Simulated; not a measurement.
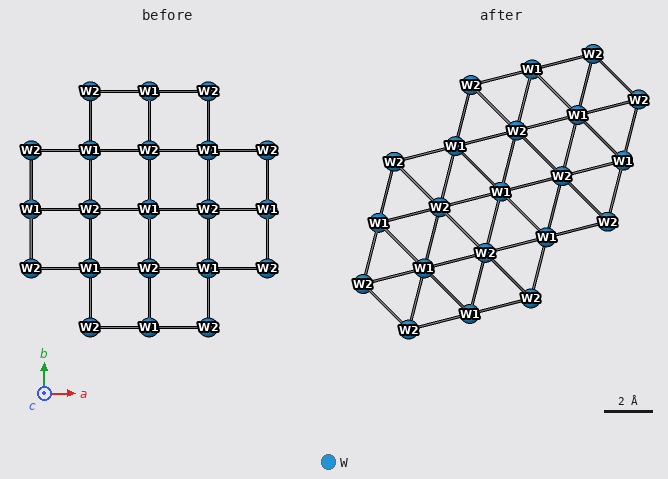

The structure of crystalline W (a generated structure, set up in I4_1/amd) before (left) and after (right) a relaxation, at one scale.

The picture is a ball-and-stick view of the conventional cell (2 times the calculation's cell), seen along the c axis. Lengths and directions refer to the drawn axes.

Phase: beta-Sn type.

Theory: DFT, RPBE, plane waves (420 eV) with PAW, scalar-relativistic.

Input
```yaml
crystal:
  lattice:
    - [-2.4791836024, 2.4791836024, 1.3536342469]
    - [2.4791836024, -2.4791836024, 1.3536342469]
    - [2.4791836024, 2.4791836024, -1.3536342469]
  atoms:
    - { symbol: W, position: [0.0, 0.0, 0.0] }
    - { symbol: W, position: [0.75, 0.25, 0.5] }
hamiltonian:
  xc: rpbe
  pseudopotentials:
    kind: paw
    paw:
      W: "pseudopotentials/W.paw"
basis:
  ecutwfc: 420
  fft_grid_basis: typed
kpoints:
  mp_grid: { grid: [13, 13, 9], shift: [0, 0, 0] }
magnetization:
  spin_polarized: false
scf:
  occupations: { method: fermi_dirac, width: 0.1 }
relax:
  max_steps: 60
  f_tol: 0.01
  cell: {}
```

Summarise the run.

Answer. After 14 accepted moves (16 points after the start) the energy has fallen by 1.810 eV per cell of the calculation. Largest force component: 0.00044 eV/Å at the start, under 0.0001 eV/Å at the end. Pressure: 18.53 GPa at the start and 0.00 GPa at the end. The SCF was repeated twice at an unchanged geometry on a basis and grid sized afresh for the cell, which shifted the energy by 55.0 meV per cell of the calculation at most. No atom moves by more than 0.005 Å relative to the cell. The volume changes by +0.3 %, with a = b 4.958 → 5.299 Å (+6.9 %), c unchanged at 2.707 Å, γ 90.0° → 61.4°. Near-neighbour distances that change, for instance: W1–W1 3.758 → 3.026 Å, W1–W2 2.570 → 2.734 Å, W1–W2 (another image) 3.205 → 3.338 Å. New near contacts form: W1–W1 (3.76 → 3.03 Å), W2–W2 (3.76 → 3.03 Å). Bond angles that change, for instance: W2–W1–W2 94.0° → 67.2°, W2–W1–W2 94.0° → 120.6°. The space group (tolerance 0.01 Å) goes from I4_1/amd (No. 141) to Fddd (No. 70).

Run time: the RPBE relaxation behind this (2 atoms in its input) needed 1.7 min of wall time on 2 threads of Intel Xeon Platinum 8259CL (Skylake/Cascade Lake). The host was shared, so the time is rough. The program was a development build.
